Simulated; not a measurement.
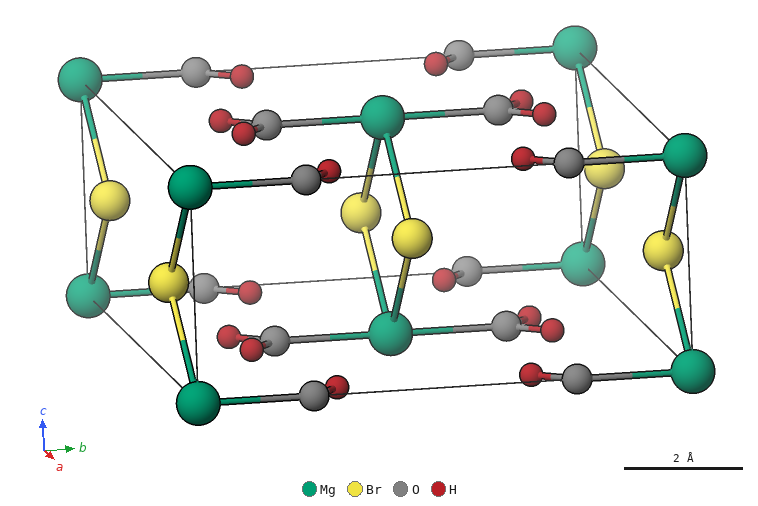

Ball-and-stick representation of a periodic structure, projected slightly off an axis. The edges of the conventional unit cell are marked. Cell: a = 7.55 Å, b = 8.71 Å, c = 3.71 Å, α = 90.00°, β = 98.58°, γ = 90.00°.

Provenance: a generated cell, made by putting these elements into a known structure type (the compound may or may not exist in this form); not relaxed. An electronic-structure calculation with the program was run on it.

Summary of the structure:

The stoichiometry is MgH4Br2O2. It takes space group C2/m (No. 12) on a base-centred monoclinic lattice. Cell content 2 Mg, 8 H, 4 Br, 4 O; Z = 2. Around each Mg lie four Br and two O in a distorted octahedral arrangement (about 2.5 to 2.6 Å to Br, 2.0 Å to O). Each Br atom is coordinated by two Mg in a bent arrangement at about 2.5 to 2.6 Å. O bonds to two H and one Mg (about 1.0 Å to H, 2.0 Å to Mg). The coordination shell of H holds one O at about 1.0 Å. The bonds build MgH4Br2O2 chains along [001].

Calculation details: unnamed code, DFT, PAW plane waves, PBE; plane waves up to 420 eV, k-points about 0.24 Å⁻¹ apart, Fermi-Dirac smearing of 0.1 eV, no spin polarisation.

What is the band gap, if any?

An insulator at this level, with a gap of 4.21 eV on the k-mesh.

What are the atomic charges by Bader's partition?

Mg +1.71 e; H +0.58 e; Br -0.79 e; O -1.23 e.

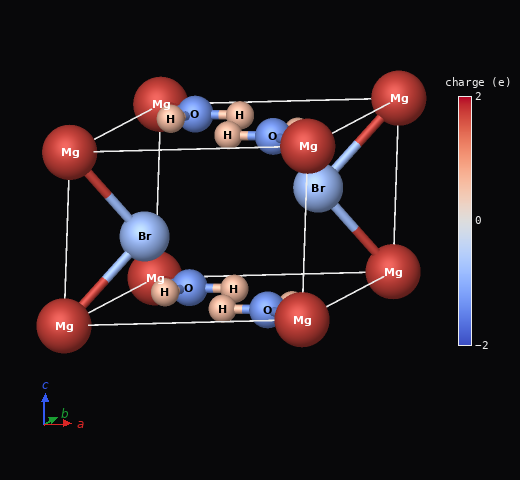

The atoms coloured by those charges. The run's cell of 9 atoms is drawn, so axes and origin can differ from the first picture.

Is the structure relaxed at this level of theory?

No. The largest force is 1.02 eV/Å. The pressure is 3.6 GPa, so the cell would expand.

The run behind this (9 atoms in its input) took 2 min (wall time) on one thread (processor not recorded). The program was a development build.
